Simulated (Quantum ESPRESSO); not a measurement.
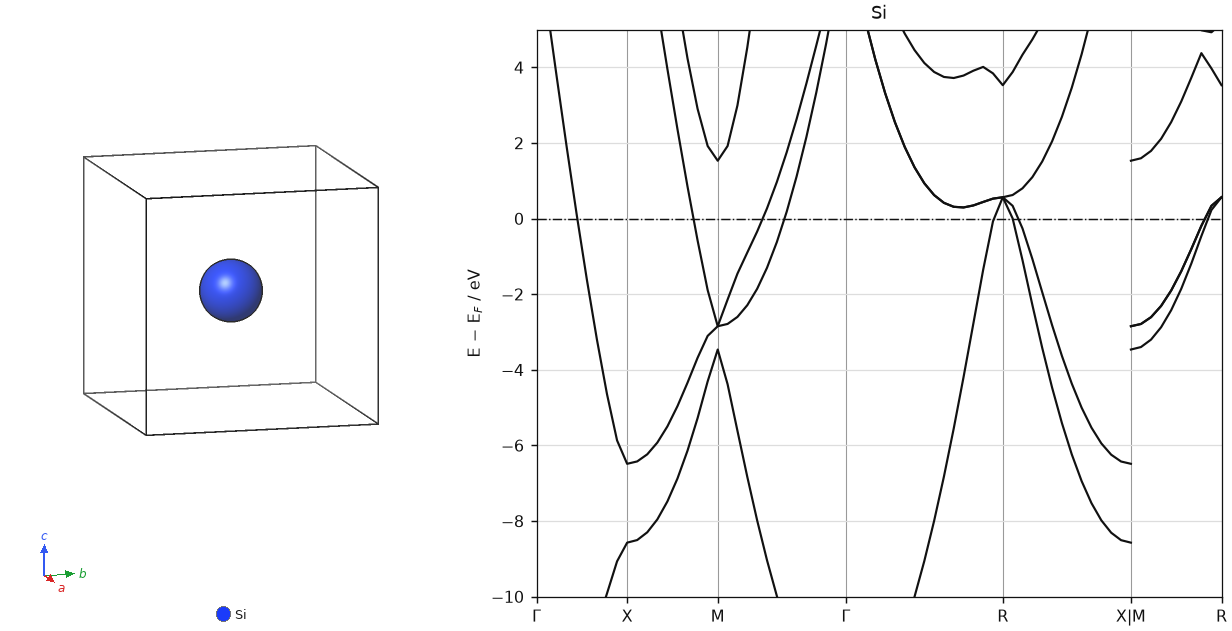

Band structure, beside the structure. Energies are counted from the Fermi level.

System: simple cubic Si, space group Pm-3m (No. 221), 1 atom in the cell.

```xyz
1
Lattice="2.5321 0.0000 0.0000 0.0000 2.5321 0.0000 0.0000 0.0000 2.5321" Properties=species:S:1:pos:R:3 pbc="T T T"
Si    1.2661    1.2661    1.2661
```

Level of theory: PBE, GBRV 1.5 PBE, no spin polarisation, no spin-orbit coupling, 10×10×10 k mesh, 612 eV cutoff, Fermi-Dirac smearing of 0.05 eV; code Quantum ESPRESSO 7.5.

**Is there a gap at the Fermi level?**

A metal: 3 bands cross the Fermi level along this path.

The cell was built by a generator and needn't be a form met in nature. Bands are joined in order of energy, so crossings between the computed points show as kinks or gaps.

The Quantum ESPRESSO run behind this needed 35 s (wall time) on one thread of Arm Neoverse V1. The host was shared, so the time is rough.
